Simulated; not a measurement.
System: Ba, space group Fd-3m (No. 227).

The given structure:
```
Ba
1.0
     0.00000    3.70591    3.70591
     3.70591    0.00000    3.70591
     3.70591    3.70591    0.00000
Ba
2
Direct
  0.12500 0.12500 0.12500
  0.87500 0.87500 0.87500
```

Calculation: plane-wave DFT, scalar-relativistic PAW made under PBE with cores redone for the functional, no dispersion; the given relaxed cell is scaled uniformly, energy at zero smearing counts from the unscaled cell, pressure at the given Fermi-Dirac smearing is positive in compression. Level: PBEsol, no spin polarisation.

- wave cutoff: 420 eV
- smearing width: 0.1 eV
- k mesh: 8×8×8

V(given) is 50.90 Å³/atom.

Describe the result: the energy change per atom and pressure against V/V(given). The V/V(given) takes the values 0.88, 0.92, 0.96, 1.00, 1.04, 1.08, 1.12.

A third-order Birch–Murnaghan fit gives V0 = 50.70 Å³/atom, B0 = 14.6 GPa. The energy change per atom is 43.44 meV at V/V(given) 0.88 and 26.07 meV at 1.12; the lowest computed point is at V/V(given) 1.00 (0.00 meV), and no other minimum shows. The pressure falls from 2.80 GPa at V/V(given) 0.88 to −1.02 GPa at 1.12, and changes sign near 1.00.

```json
{"V/V(given)": "0.88", "energy change per atom (meV)": "43.44", "pressure (GPa)": "2.80"}
{"V/V(given)": "0.92", "energy change per atom (meV)": "16.57", "pressure (GPa)": "1.57"}
{"V/V(given)": "0.96", "energy change per atom (meV)": "3.29", "pressure (GPa)": "0.66"}
{"V/V(given)": "1.00", "energy change per atom (meV)": "0.00", "pressure (GPa)": "-0.01"}
{"V/V(given)": "1.04", "energy change per atom (meV)": "3.95", "pressure (GPa)": "-0.48"}
{"V/V(given)": "1.08", "energy change per atom (meV)": "13.15", "pressure (GPa)": "-0.81"}
{"V/V(given)": "1.12", "energy change per atom (meV)": "26.07", "pressure (GPa)": "-1.02"}
```

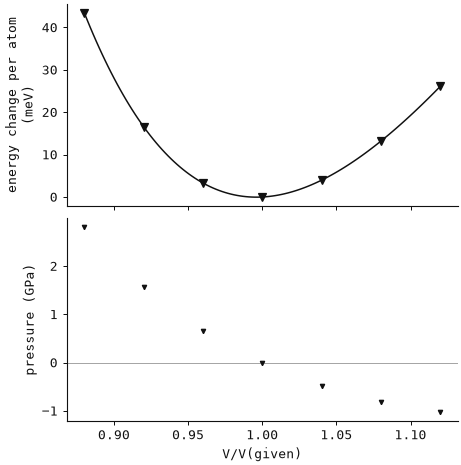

Timing: 7 timed runs behind this (PBEsol equation of state; inputs of 2 atoms) needed 1.1 to 2.2 s of wall time each (median 1.2 s), on 2 threads (processor not recorded). The program was a development build.
